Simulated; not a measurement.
The compound is ZrBr (space group Fm-3m, No. 225), taken as the input geometry of an electronic-structure calculation (not necessarily at equilibrium); the starting structure was generated, so it need not be a known form of this composition.

```
Zr Br
1.0
     5.58180    0.00000    0.00000
     0.00000    5.58180    0.00000
     0.00000    0.00000    5.58180
Zr Br
4 4
Direct
  0.50000 0.00000 0.00000
  0.50000 0.50000 0.50000
  0.00000 0.00000 0.50000
  0.00000 0.50000 0.00000
  0.00000 0.00000 0.00000
  0.00000 0.50000 0.50000
  0.50000 0.00000 0.50000
  0.50000 0.50000 0.00000
```

Describe the stacking along [111], with columns A (0, 0), B (1/3, 2/3), C (2/3, 1/3) of the hexagonal mesh spanned by (a − b)/2 and (b − c)/2.

Br(A) – Zr(C) – Br(B) – Zr(A) – Br(C) – Zr(B) (six layers in 9.67 Å).

Br layers alone: ABC, the cubic close-packed type.

Zr: three octahedral sites, counted in one hexagonal cell.

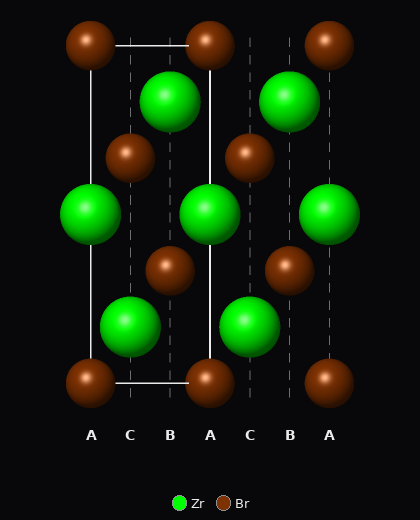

Projection along an edge of the hexagonal mesh, stacking direction [111] upwards. The dashed lines mark the three columns A (0, 0), B (1/3, 2/3) and C (2/3, 1/3). The box is the hexagonal cell of the face-centred cubic lattice. The sequence starts with the first layer at or above the cell's origin.

Time and hardware: the PBE single point behind this (2 atoms in its input) needed 14 s of wall time on one thread of Intel Xeon 6975P-C (Granite Rapids), with a peak memory of 0.47 GiB. The command was `dft run input.yaml --threads 1 --pin off --max-ram 2048MiB --backend cpu --events-out ev --progress --plain --runs-dir out`. The host was shared, so the time is rough. The program was a development build.
